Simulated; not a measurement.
**Band-structure calculation of WSi₂**

- system: WSi₂ (I4/mmm, 3 atoms in the cell)
- method: DFT, PBE, PAW with the program's default frozen-core files, scalar-relativistic, no spin polarisation

It belongs to a series of runs on one base structure; here: volume scaled by 0.62, PAW files. Figures and captions count atoms from 1; the log counts them from 0 in places.

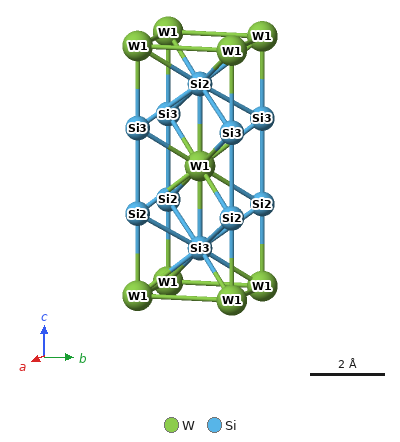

The structure as given in the input (ball-and-stick view of the cell 2 times as large as that of the calculation, set on its symmetry axes, seen slightly off an axis; atoms are numbered from 1 in the order of the input).

## The input
```yaml
crystal:
  lattice:
    - [-1.3556999766, 1.3556999766, 3.4592873773]
    - [1.3556999766, -1.3556999766, 3.4592873773]
    - [1.3556999766, 1.3556999766, -3.4592873773]
  atoms:
    - { symbol: W, position: [0.0, 0.0, 0.0] }
    - { symbol: Si, position: [0.3286846634, 0.3286846634, 0.0] }
    - { symbol: Si, position: [-0.3286846634, -0.3286846634, 0.0] }
kpoints:
  mp_grid: { grid: [14, 14, 14] }
  band_path:
    path:
      - [0.0, 0.0, 0.0]
      - [0.0, 0.0, 0.5]
      - [0.25, 0.25, 0.25]
      - [0.0, 0.5, 0.0]
      - [0.0, 0.0, 0.0]
      - [0.5, 0.5, -0.5]
      - [0.2883967001, 0.7116032999, -0.2883967001]
      - [-0.2883967001, 0.2883967001, 0.2883967001]
      - [0.0, 0.0, 0.0]
    npoints: 8
scf:
  occupations: { method: fermi_dirac, width: 0.1 }
hamiltonian:
  xc: pbe
  pseudopotentials: { kind: paw }
output:
  forces: true
  stress: true
  eigenvalues: true
  populations: true
  dos: { projected: true, de: 0.2, e_range: [-14, 8] }
  write_density: true
  write_potential: true
  elf: true
  volumetric_format: npy
```

Launched with:
```bash
dft run input.yaml --threads 1 --pin off --max-ram 3072MiB --backend cpu --events-out ev --progress --plain --runs-dir out
```

## What the program printed
```
Engine: dft, x86_64-unknown-linux-gnu
Pseudopotentials: kind: paw
Pseudopotential: W, paw, valence charge 14, recommended cutoff 420 eV (normal), W.paw
Pseudopotential: Si, paw, valence charge 4, recommended cutoff 420 eV (normal), Si.paw
Functional definition: PBE
  parameter kappa = 0.804
  parameter beta = 0.06672455060314922
  exchange = pbe_x(kappa = kappa, mu = beta*pi^2/3)
  correlation = pbe_c(beta = beta)
Crystal: 3 atoms, lattice volume = 25.432 Å³
Basis set: ecut = 420 eV, 511 PW (Γ), exchange–correlation on 54×54×54 points (8 copies of the dense FFT grid, shifted against one another)
Bands: 15, of which v1, the nominal top of the filled ones, is band 11 counted from 1 (10 counted from 0)
Symmetry: 16 space group operations
Space group: I4/mmm (ITA 139), of the structure as read, at distance tolerance 2.9e-5 Å
k-points: 244 of 2744
Non-local potential: W, projectors of the file, l = 0: 3, l = 1: 2, l = 2: 2, l = 3: 1
Non-local potential: Si, projectors of the file, l = 0: 2, l = 1: 2, l = 2: 2
PAW form: soft (Blöchl's): semilocal exchange-correlation on the pseudo side does not see the compensation charge
PAW one-centre angular grid: W, 590 points (default); XC on 64 Gauss nodes
PAW one-centre angular grid: Si, 110 points (default); XC on 64 Gauss nodes
Initial density: superposition of atomic densities (neutral atoms: chi_scale 0, normalization atom), corrected by the library's trained network
Initial wavefunctions: pseudopotential atomic-orbital guess
Functional: x = pbe(κ = 0.804, μ = 0.2195149727645171), c = pbe(β = 0.06672455060314922)
SCF iter   1: F=—  HF=-11648.405182 eV  |F-HF|=—  |Δ(HF+E_count)|=         —  Δρ=2.64e-2  dr2=2.28e-1  ethr=1.77e-3  ⟨swp⟩=5.6  Hψ=22477  notcnv=0
preconditioner: auto → Kerker (q_TF=auto, 2.663 Å⁻¹)  [metal: Δε(μ)=0.040 eV  Ē_g=11.605 eV  σ=0.100 eV  W_gap=0.10  n_scr=10 (ndim 8)  ℏωp=27.6 eV  f_vac=0.000  D(μ)=0.24/eV (n_scr^D=0)]
SCF iter   2: F=—  HF=-11648.350734 eV  |F-HF|=—  |Δ(HF+E_count)|=   5.44e-2  Δρ=1.39e-2  dr2=5.55e-2  ethr=1.04e-3  ⟨swp⟩=1.9  Hψ=6220  notcnv=0
SCF iter   3: F=—  HF=-11648.333148 eV  |F-HF|=—  |Δ(HF+E_count)|=   1.76e-2  Δρ=1.77e-3  dr2=5.03e-4  ethr=2.52e-4  ⟨swp⟩=2.1  Hψ=5682  notcnv=0
SCF iter   4: F=—  HF=-11648.332964 eV  |F-HF|=—  |Δ(HF+E_count)|=   1.84e-4  Δρ=2.71e-4  dr2=1.39e-5  ethr=2.29e-6  ⟨swp⟩=2.2  Hψ=6022  notcnv=0
SCF iter   5: F=—  HF=-11648.332960 eV  |F-HF|=—  |Δ(HF+E_count)|=   3.93e-6  Δρ=3.96e-5  dr2=3.34e-7  ethr=6.31e-8  ⟨swp⟩=2.1  Hψ=5244  notcnv=0
SCF iter   6: F=-11648.332960 eV  HF=-11648.332960 eV  |F-HF|=3.17e-10  |Δ(HF+E_count)|=   9.05e-8  Δρ=4.90e-6  dr2=2.36e-9  ethr=4.55e-10  ⟨swp⟩=10.6  Hψ=26732  notcnv=0
SCF 1 converged in 6 iterations: F = -11648.332960 eV  dr2 = 2.36e-9
  greatest PAW one-centre occupation: 0.999 electrons in one spin orbital (limit 2), on the W atom at site 0 (counted from 0), in its partial waves of l = 0
```

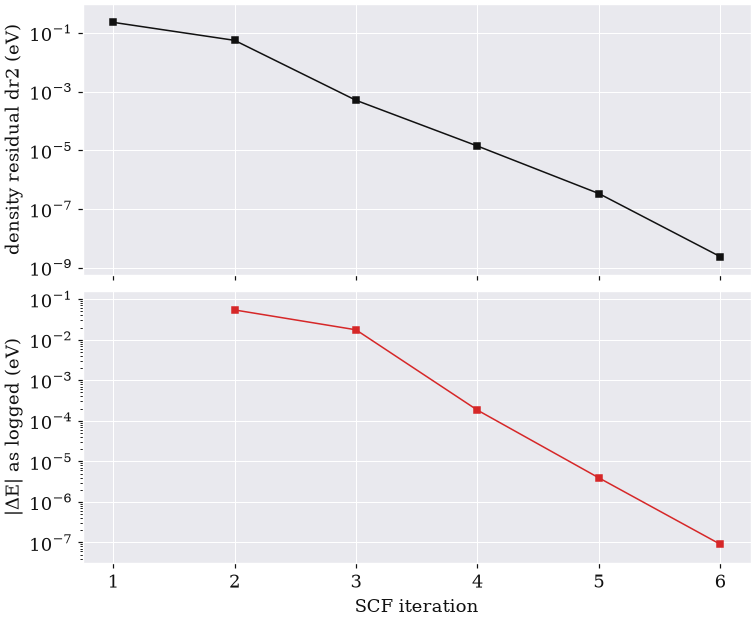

Convergence of the self-consistent field: density residual dr2 and size of the energy change against the SCF iteration. The residual falls at every step.

```
NSCF: frozen V_eff on 65 k-points
SCF converged after 6 iterations
Free energy (F): -11648.332960 eV
Harris-Foulkes:  -11648.332960 eV  (|F-HF|=3.17e-10)
Internal energy: -11648.325796 eV  (E = F + TS)
E sigma→0 (E₀):  -11648.329378 eV
Entropy (-TS):   -0.007165 eV (-2.388 meV/atom)
Fermi energy:    27.515312 eV
--- Per-component energies (eV) ---
  E_band       = 133.040616
  E_kinetic    = 605.311265
  E_local      = -628.135678  (includes V_loc(G=0)·N_el)
  E_nonlocal   = 64.844082
  E_hartree    = 296.925863
  E_xc         = -403.360101
  E_vxc        = -366.349932  (∫ρ·V_xc dr)
  E_paw        = -9594.339352  (= ΣΔE_a)
  E_vpaw       = -136.481022  (= ΣTr[D̂ρ^β])
  E_aug_tail   = -0.000050  (compensation charges beyond the density's cutoff)
  E_ewald      = -1989.571824
  E_smearing   = -0.007165  (= −TS)
  E_closure    = -0.000000  (closes the sum)
  Σ components = -11648.332960   (vs F -11648.332960, Δ=0.00e0)
--- Forces (eV/Å), atoms counted from 1 ---
  atom   1  W      0.00000000     0.00000000     0.00000000
  atom   2  Si     0.00000000     0.00000000     0.00038890
  atom   3  Si     0.00000000     0.00000000    -0.00038890
  max |Σ_I F_I| component: 9.71e-17 eV/Å
--- Stress (GPa, compression-positive) ---
      281.954909      -0.000000       0.000000
       -0.000000     281.954909      -0.000000
       -0.000000       0.000000     282.027050
  P = ⅓ Tr σ = 281.9790 GPa (2819.790 kbar)
--- Band table (eV; the first three rows and the last of 244) ---
  k-point 0: bands = ["-45.5331", "-10.6599", "-9.9020", "-9.9020", "9.0975", "17.1554", "21.2140", "23.3367", "23.3367", "24.0083", "28.0382", "29.1203", "33.3067", "33.3067", "34.1305"]
  k-point 1: bands = ["-45.5246", "-10.6445", "-9.9748", "-9.9597", "9.3621", "17.4445", "21.4324", "22.3532", "22.3947", "24.9412", "27.8697", "29.2534", "33.4791", "33.6744", "33.8481"]
  k-point 2: bands = ["-45.5011", "-10.6019", "-10.1668", "-10.1188", "10.1169", "18.2338", "20.7691", "21.3092", "22.0627", "25.5193", "25.6709", "31.4894", "33.6738", "33.8851", "33.9193"]
  k-point 243: bands = ["-45.5300", "-10.8233", "-9.9087", "-9.9087", "12.5033", "13.6150", "20.3055", "22.6464", "26.4974", "26.4974", "27.2838", "27.2838", "29.5134", "33.0480", "33.2254"]
--- Löwdin populations: 3 sites ---
  site symbol       q [e]
     0      W     14.4373
     1     Si      3.6358
     2     Si      3.6358
  spilling = 0.013231 (of n_electrons = 22.000000)
```

## File dos.tsv
```
# E-E_F[eV]	g_bin_mean(E)[states/eV]	N(E)
# format = dft-dos/2
# fermi_ev = 27.515312
# fermi_mp_grid = 14 14 14
# fermi_mp_shift = 0 0 0
# tetrahedron_fermi_ev = 27.525111
# g_bin_mean(E): the states in a bin one row spacing wide, centred on E, divided by that spacing. States that the method places at a single energy (under output.dos.method: tetrahedron, those of a tetrahedron whose four corners have one energy) are counted whole in the row whose bin holds that energy (on the edge of two bins, in the lower row). The sum of g_bin_mean over a run of rows, times the row spacing, is the number of states from half a spacing under the first of them to half a spacing over the last (a plain sum, not the trapezoid rule).
-14.000000	5.206211e-1	9.087583e0
-13.800000	5.680695e-1	9.197178e0
-13.600000	5.586997e-1	9.310853e0
-13.400000	5.357399e-1	9.420483e0
-13.200000	4.990685e-1	9.526029e0
-13.000000	4.325398e-1	9.617551e0
-12.800000	4.051763e-1	9.700477e0
-12.600000	4.349236e-1	9.782551e0
-12.400000	7.017058e-1	9.889492e0
-12.200000	6.612097e-1	1.004753e1
-12.000000	2.825007e-1	1.012896e1
-11.800000	4.470501e-1	1.019217e1
-11.600000	8.717759e-1	1.032407e1
-11.400000	9.944334e-1	1.052228e1
-11.200000	9.349157e-1	1.071407e1
-11.000000	9.101310e-1	1.089777e1
-10.800000	9.555791e-1	1.108231e1
-10.600000	9.168992e-1	1.127444e1
-10.400000	8.893524e-1	1.144979e1
-10.200000	6.512443e-1	1.161350e1
-10.000000	6.376273e-1	1.173359e1
-9.800000	7.054442e-1	1.186592e1
-9.600000	7.527387e-1	1.201375e1
-9.400000	8.372091e-1	1.217450e1
-9.200000	8.634203e-1	1.234428e1
-9.000000	7.750558e-1	1.250916e1
-8.800000	7.617761e-1	1.266224e1
-8.600000	7.322074e-1	1.281119e1
-8.400000	7.643358e-1	1.295917e1
-8.200000	1.024637e0	1.313461e1
-8.000000	8.480785e-1	1.333438e1
-7.800000	6.655387e-1	1.348073e1
-7.600000	5.270062e-1	1.359999e1
-7.400000	5.146167e-1	1.370295e1
-7.200000	6.226037e-1	1.380403e1
-7.000000	5.644841e-1	1.393538e1
-6.800000	6.569961e-1	1.405135e1
-6.600000	9.385775e-1	1.421080e1
-6.400000	1.214257e0	1.442237e1
-6.200000	1.333012e0	1.468373e1
-6.000000	1.194830e0	1.494897e1
-5.800000	1.027393e0	1.516006e1
-5.600000	1.189825e0	1.538217e1
-5.400000	8.036845e-1	1.558292e1
-5.200000	9.114905e-1	1.574605e1
-5.000000	1.320714e0	1.595975e1
-4.800000	2.044403e0	1.629741e1
-4.600000	2.255903e0	1.676072e1
-4.400000	1.781161e0	1.715027e1
-4.200000	1.642373e0	1.751323e1
-4.000000	9.449683e-1	1.775362e1
-3.800000	1.155089e0	1.793926e1
-3.600000	2.229628e0	1.826542e1
-3.400000	2.325400e0	1.876710e1
-3.200000	2.244741e0	1.921147e1
-3.000000	1.577356e0	1.962167e1
-2.800000	1.121913e0	1.985987e1
-2.600000	1.345297e0	2.009662e1
-2.400000	1.713649e0	2.041974e1
-2.200000	1.535448e0	2.073875e1
-2.000000	1.262026e0	2.102827e1
-1.800000	8.665749e-1	2.123938e1
-1.600000	7.248141e-1	2.139095e1
-1.400000	6.534175e-1	2.153080e1
-1.200000	5.432507e-1	2.165144e1
-1.000000	4.257074e-1	2.174576e1
-0.800000	2.724025e-1	2.182066e1
-0.600000	1.893679e-1	2.185957e1
-0.400000	2.372260e-1	2.190373e1
-0.200000	2.380843e-1	2.195151e1
0.000000	2.302891e-1	2.199774e1
0.200000	2.325265e-1	2.204400e1
0.400000	2.432408e-1	2.209107e1
0.600000	2.673986e-1	2.214205e1
0.800000	3.243363e-1	2.219950e1
1.000000	4.699759e-1	2.227760e1
1.200000	6.068839e-1	2.238867e1
1.400000	6.613955e-1	2.251378e1
1.600000	7.025114e-1	2.265086e1
1.800000	6.776731e-1	2.279034e1
2.000000	8.683162e-1	2.294032e1
2.200000	9.745390e-1	2.312919e1
2.400000	8.984779e-1	2.331744e1
2.600000	9.178705e-1	2.349664e1
2.800000	9.359487e-1	2.368507e1
3.000000	9.451113e-1	2.387001e1
3.200000	1.011685e0	2.406420e1
3.400000	1.099205e0	2.427645e1
3.600000	1.244794e0	2.450744e1
3.800000	1.373720e0	2.477491e1
4.000000	1.315532e0	2.504282e1
4.200000	1.430549e0	2.531495e1
4.400000	1.411826e0	2.560489e1
4.600000	1.220904e0	2.586834e1
4.800000	1.186800e0	2.610914e1
5.000000	1.173141e0	2.634015e1
5.200000	1.337411e0	2.658918e1
5.400000	1.474911e0	2.687012e1
5.600000	1.724505e0	2.719542e1
5.800000	1.675531e0	2.753604e1
6.000000	1.448346e0	2.785883e1
6.200000	9.591623e-1	2.809364e1
6.400000	1.044926e0	2.828249e1
6.600000	1.209134e0	2.851084e1
6.800000	1.471449e0	2.877344e1
7.000000	1.679406e0	2.909301e1
7.200000	1.455369e0	2.942116e1
7.400000	7.672231e-1	2.964282e1
7.600000	4.651529e-1	2.976168e1
7.800000	3.065913e-1	2.983469e1
8.000000	2.622799e-1	2.989097e1
```

## File populations.tsv
```
# site	symbol	l	j	q
# orbitals = lowdin
# n_electrons = 22.000000
# spilling = 0.013231
0	W	0_5S	-	1.865781
0	W	0_6S	-	0.484877
0	W	1_5P	-	5.966948
0	W	2_5D	-	6.119712
1	Si	0_3S	-	0.917500
1	Si	1_3P	-	2.718296
2	Si	0_3S	-	0.917500
2	Si	1_3P	-	2.718296
```

## File rho_z.tsv
```
# z_ang	rho[e/angstrom^3]
# format = dft-planar-average/11
# lattice	-1.355699977	1.355699977	3.459287377
# lattice	1.355699977	-1.355699977	3.459287377
# lattice	1.355699977	1.355699977	-3.459287377
# sites	3
# site	74	0.000000000	0.000000000	0.000000000
# site	14	0.000000000	0.000000000	2.274029414
# site	14	0.000000000	0.000000000	-2.274029414
0.000000	1.132273e0
0.146484	1.127879e0
0.292968	1.113800e0
0.439451	1.087947e0
0.585935	1.048478e0
0.732419	9.952537e-1
0.878903	9.306199e-1
1.025386	8.592176e-1
1.171870	7.869988e-1
1.318354	7.198830e-1
1.464838	6.626087e-1
1.611321	6.182128e-1
1.757805	5.882069e-1
1.904289	5.731396e-1
2.050773	5.731396e-1
2.197257	5.882069e-1
2.343740	6.182128e-1
2.490224	6.626087e-1
2.636708	7.198830e-1
2.783192	7.869988e-1
2.929675	8.592176e-1
3.076159	9.306199e-1
3.222643	9.952537e-1
3.369127	1.048478e0
3.515611	1.087947e0
3.662094	1.113800e0
3.808578	1.127879e0
```

## File v_z.tsv
```
# z_ang	v_es[eV]	v_tot[eV]
# format = dft-planar-average/11
# xc	pbe
# density_cutoff_ev	1680
# datasets	W=:simpson_from_first_knot:soft	Si=:simpson_from_first_knot:soft
# lattice	-1.355699977	1.355699977	3.459287377
# lattice	1.355699977	-1.355699977	3.459287377
# lattice	1.355699977	1.355699977	-3.459287377
# sites	3
# site	74	0.000000000	0.000000000	0.000000000
# site	14	0.000000000	0.000000000	2.274029414
# site	14	0.000000000	0.000000000	-2.274029414
0.000000	-1.710781e0	-1.873293e1
0.146484	-1.462991e0	-1.843118e1
0.292968	-7.284680e-1	-1.753811e1
0.439451	4.652107e-1	-1.608622e1
0.585935	2.072115e0	-1.412267e1
0.732419	4.027987e0	-1.171839e1
0.878903	6.252345e0	-8.984677e0
1.025386	8.647205e0	-6.078914e0
1.171870	1.109376e1	-3.184032e0
1.318354	1.344716e1	-4.787662e-1
1.464838	1.554285e1	1.880902e0
1.611321	1.722110e1	3.762674e0
1.757805	1.836709e1	5.062677e0
1.904289	1.893302e1	5.716570e0
2.050773	1.893302e1	5.716570e0
2.197257	1.836709e1	5.062677e0
2.343740	1.722110e1	3.762674e0
2.490224	1.554285e1	1.880902e0
2.636708	1.344716e1	-4.787662e-1
2.783192	1.109376e1	-3.184032e0
2.929675	8.647205e0	-6.078914e0
3.076159	6.252345e0	-8.984677e0
3.222643	4.027987e0	-1.171839e1
3.369127	2.072115e0	-1.412267e1
3.515611	4.652107e-1	-1.608622e1
3.662094	-7.284680e-1	-1.753811e1
3.808578	-1.462991e0	-1.843118e1
```

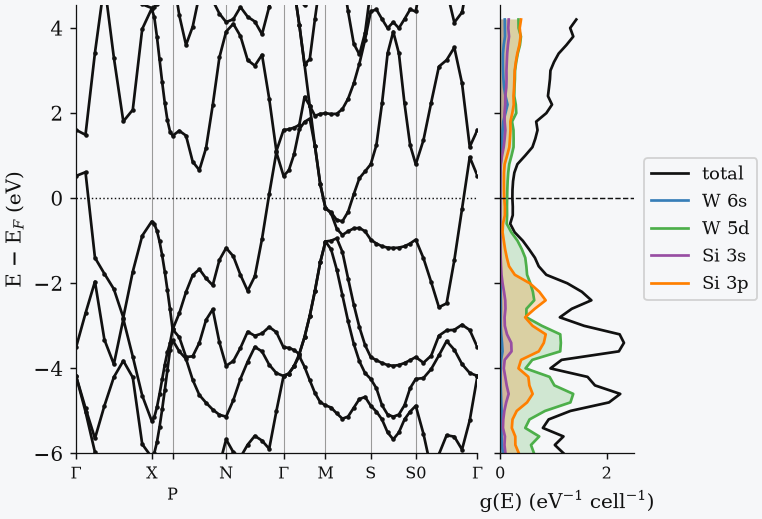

Band structure along Γ–X–P–N–Γ–M–S–S0–Γ and density of states (projected on Löwdin-orthogonalised atomic shells), with energies from the Fermi level. Bands cross the Fermi level: a metal at this level of theory.

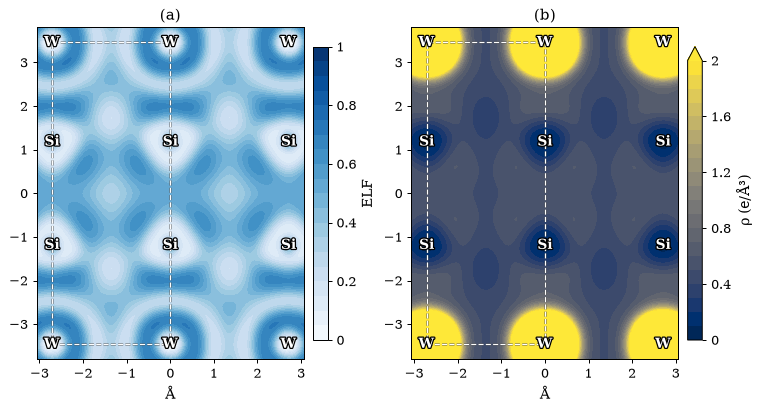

(a) ELF; (b) valence electron density on the (010) plane of the conventional cell. Si–W (2.27 Å): the density is about 0.71 e/Å³ at the midpoint; the ELF is about 0.35 at the midpoint. W–W (2.71 Å): ρ at the midpoint is about 0.48 e/Å³; the ELF is about 0.30 at the midpoint; no shared electron pair. Si–Si (2.37 Å): ρ at the midpoint is about 0.53 e/Å³, a local maximum along the line; the ELF is about 0.50 at the midpoint. Away from the nuclei the density in this plane falls to 0.34 e/Å³ at its lowest. The strong features right at W lie inside the PAW spheres (semicore, d or f shells) and say nothing about bonding. The fields are those of the smooth PAW valence density.

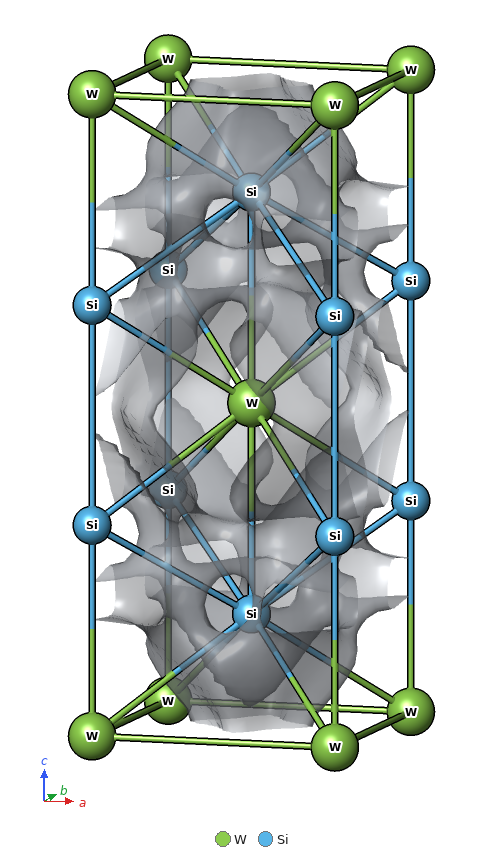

Isosurface of the electron localisation function at 0.5 (grey), seen slightly off an axis. Only the valence region is drawn (cores and ρ < 0.01 e/Å³ removed). Sticks mark near contacts. The outline is the cell set on symmetry axes. The ELF exceeds this value in one network that runs through the whole crystal, counted in one cell of 6 atoms. Along the contacts the grid gives the following. Si–Si (2.20 Å): the ELF peaks at about 0.70 between the atoms. Si–W (2.25 Å): the ELF is about 0.40 at the midpoint.

## Summary

| quantity | value |
| --- | --- |
| outcome | converged |
| space group (tolerance 0.01 Å) | I4/mmm (139) |
| electrons treated | 22 |
| free energy | −11648.3330 eV |
| Fermi energy | 27.515 eV |
| pressure | 281.98 GPa |
| electronic character | metal |
| largest force (length of the vector) | under 0.001 eV/Å |
| hardware | 1 thread of AMD EPYC (Zen 3), 32 GiB of memory available, shared host |
| wall time | 6.8 s |
| peak memory | 0.44 GiB |

## Notes

Spin–orbit coupling is left out, which matters for W. The cell is under a pressure of 282 GPa at this level, so it is not at its volume of zero pressure.
